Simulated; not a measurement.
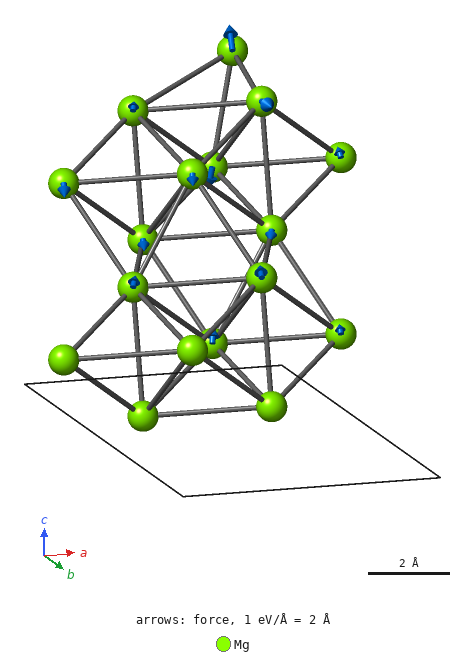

Starting geometry of a slab of composition Mg with the computed forces as blue arrows. The picture is a ball-and-stick view of the cell of the calculation, outlined in the plane, without the vacuum (origin shifted), seen from a free direction.

It is Mg on Mg(0001), set down by a guess. The run was meant to prepare an end point of a later path (adatom hop) calculation, from a guessed geometry; whether the relaxed structure still is that end point isn't judged here. 4 atoms are held fixed.

Level of theory: DFT PBE, scalar-relativistic, plane waves, PAW. Set-up: plane-wave cutoff 420 eV; k-point mesh 3 × 3 × 1; occupations gaussian; smearing width 0.15 eV; no spin polarisation; atoms relaxed in a fixed cell; force threshold 0.03 eV/Å; at most 60 steps.

Question: Is this structure relaxed? If not, where do the atoms go?

Answer: It isn't relaxed: the largest force vector, on a Mg atom, is 0.39 eV/Å. The final displacements follow the starting forces only in part (cosine between the two patterns 0.31). After 6 geometry steps the energy has fallen by 0.112 eV per cell of the calculation. Largest force component: 0.39 eV/Å at the start, 0.021 eV/Å at the end. A Mg atom moves most: 0.80 Å at 64° to the normal (+c side). The lattice vectors keep their values. Near-neighbour distances that change, for instance: Mg–Mg 2.891 → 3.269 Å, Mg–Mg 2.923 → 3.266 Å, Mg–Mg 3.586 → 3.313 Å, Mg–Mg 3.198 → 3.281 Å. Bond angles that change, for instance: Mg–Mg–Mg 67.0° → 59.3°.

Limits of the set-up: the periodic images lie only 6.4 Å apart, so the values are limited by the cell's size.

Timing: the PBE relaxation behind this (17 atoms in its input) needed 12 s on 4 threads of AMD EPYC 9R45 (Zen 5), with a peak memory of 1.6 GiB. Launch command: `dft run input.yaml --threads 4 --pin off --max-ram 10240MiB --backend cpu --events-out ev --progress --plain --runs-dir out`. The host was shared with other jobs. The program was a development build.
